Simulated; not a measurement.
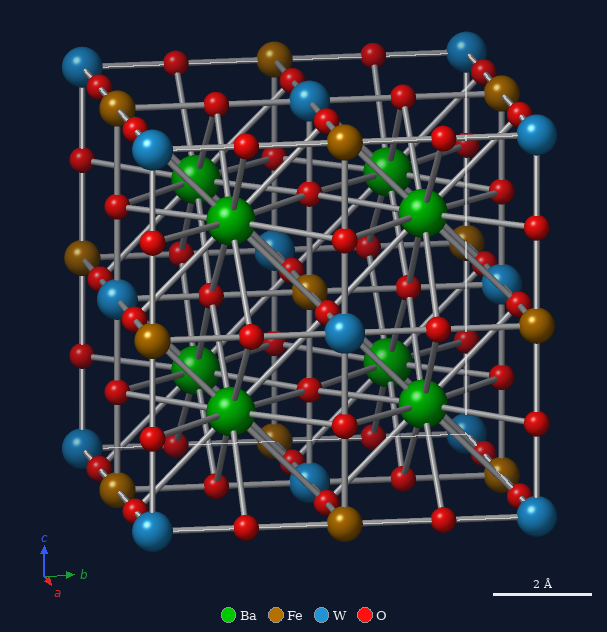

Ball-and-stick drawing of the structure, looking slightly off an axis. The edges of the conventional unit cell are marked. Cell: a = 8.01 Å, b = 8.01 Å, c = 8.01 Å, α = 90.00°, β = 90.00°, γ = 90.00°.

The model is a generated cell, made by putting these elements into a known structure type (the compound may or may not exist in this form); its atoms and cell weren't optimised. It was the input of a calculation with the program.

**What can be read from this drawing?**

The formula is Ba₂FeWO₆. It belongs to space group Fm-3m (No. 225) and has a face-centred cubic lattice. The arrangement is known as double perovskite (elpasolite, K₂NaAlF₆ type). With Z = 4, the cell contains 8 Ba, 4 Fe, 4 W, 24 O. Ba bonds to twelve O in a cuboctahedral arrangement at about 2.8 Å. Each Fe is bonded to six O in an octahedral arrangement at about 2.1 Å. The neighbours of W are six O in an octahedral arrangement at about 1.9 Å. The coordination shell of O holds four Ba, one Fe and one W in a distorted octahedral arrangement (about 2.8 Å to Ba, 2.1 Å to Fe, 1.9 Å to W). The bonds build a three-dimensional framework.

Electronic-structure method: unnamed code, DFT, PAW plane waves, r2SCAN. Parameters: plane-wave cutoff 500 eV, k-points about 0.23 Å⁻¹ apart, Methfessel-Paxton smearing of 0.031 eV, no spin polarisation (a spin-restricted run, not always the ground state).

**Does it come out as a metal, or with a gap?**

A semiconductor at this level, with a gap of 1.49 eV on the k-mesh.

**List the Bader charges.**

Ba +1.59 e; Fe +1.39 e; W +2.97 e; O -1.26 e.

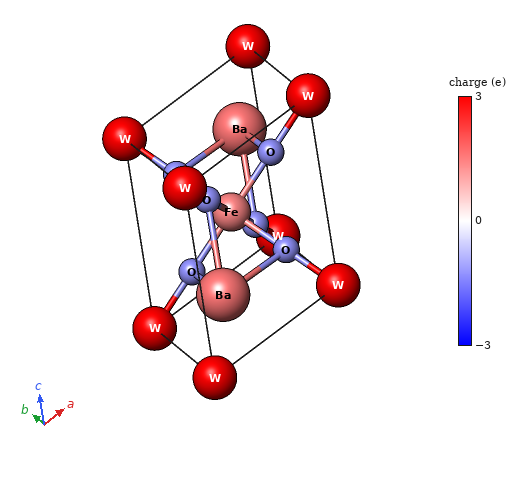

The atoms coloured by those charges. The run's cell of 10 atoms is drawn, so axes and origin can differ from the first picture.

**Can this geometry be taken as optimised?**

No. The largest force is 0.07 eV/Å, on O. The pressure is -2.9 GPa, so the cell would contract.

The run behind this (10 atoms in its input) took 81 s (wall time) on one thread (processor not recorded). The program was a development build.
